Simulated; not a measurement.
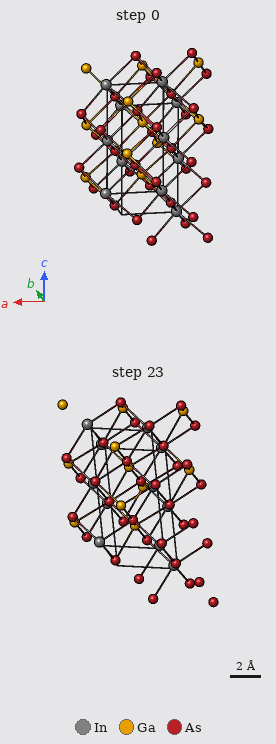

The structure of a crystal of InGaAs₂ (built on the CaCeN2-123 type type) before (top) and after (bottom) a relaxation, at one scale.

The picture is a ball-and-stick view of the cell of the calculation, reduced to other axes, seen from a free direction. Lengths and directions refer to the drawn axes.

Case: shaken.

Level of theory: DFT, PBEsol, plane waves, PAW.

Input
```yaml
crystal:
  lattice:
    - [7.715899705, 0.0013351763, -0.0838918082]
    - [0.0006675881, 3.8941458827, 0.0252577245]
    - [-0.0596376192, 0.0359107901, 5.5404979899]
  atoms:
    - { symbol: In, position: [-0.004881375, 0.0223610424, -0.0004333709] }
    - { symbol: Ga, position: [0.2582364246, 0.4991030288, 0.50193861] }
    - { symbol: As, position: [0.0102405048, -0.0083318298, 0.4993785427] }
    - { symbol: As, position: [0.252546192, 0.461410425, 0.0008231824] }
    - { symbol: In, position: [0.5077109224, -0.0059262288, 0.0053780265] }
    - { symbol: Ga, position: [0.7403767024, 0.507172517, 0.4869517929] }
    - { symbol: As, position: [0.5079612891, -0.0144456923, 0.504082964] }
    - { symbol: As, position: [0.7433449802, 0.4986841486, 0.0087633772] }
kpoints:
  mp_grid: { grid: [2, 4, 4] }
hamiltonian:
  xc: pbesol
scf:
  occupations: { method: fermi_dirac, width: 0.05 }
relax:
  f_tol: 0.01
  cell: {}
  max_steps: 120
```

Command:
```bash
dft run input.yaml --threads 2 --pin off --max-ram 2211MiB --backend cpu --events-out ev --progress --plain --runs-dir out
```

> What changed between the two?

The energy falls by 0.729 eV per cell of the calculation in 19 accepted moves (23 points after the start). Largest force component: 0.62 eV/Å at the start, 0.0037 eV/Å at the end. The pressure goes from 1.50 to 0.00 GPa. The line search rejected the trial steps at points 10, 13 of the run, counted from 0. The SCF was repeated twice at an unchanged geometry on a basis and grid sized afresh for the cell, which shifted the energy by 22.0 meV per cell of the calculation at most. The atom that moves furthest relative to the cell is In5 (0.45 Å along [2 0 1]). Largest moves by element: In 0.45 Å, As 0.40 Å, Ga 0.30 Å. The volume changes by +7.4 %, with a 3.894 → 4.198 Å (+7.8 %), b 5.541 → 5.179 Å (−6.5 %), c 7.716 → 8.398 Å (+8.8 %), α 91.2° → 90.0°, β 90.0° → 78.2°, γ 90.7° → 90.0°. Some distances before and after: In5–As8 2.650 → 3.879 Å, Ga2–As7 2.777 → 3.988 Å, As3–Ga6 2.891 → 3.989 Å, In1–As4 2.952 → 3.877 Å. Near contacts open: As3–Ga6 (2.89 → 3.99 Å), Ga2–As7 (2.78 → 3.99 Å), In1–As4 (2.95 → 3.88 Å), In5–As8 (2.65 → 3.88 Å). Bond angles that change, for instance: As7–In5–As7 178.6° → 142.9°, In5–As7–In5 178.6° → 142.9°, As3–In1–As3 173.1° → 142.9°. The space group (tolerance 0.01 Å) goes from P1 (No. 1) to Amm2 (No. 38). The run took 8.5 min on 2 threads of Intel(R) Xeon(R) Processor @ 2.50GHz (Skylake/Cascade Lake), on a shared host, peak memory 0.58 GiB.

Limits of the set-up: the k-point mesh may be coarse for a cell with partly filled bands.
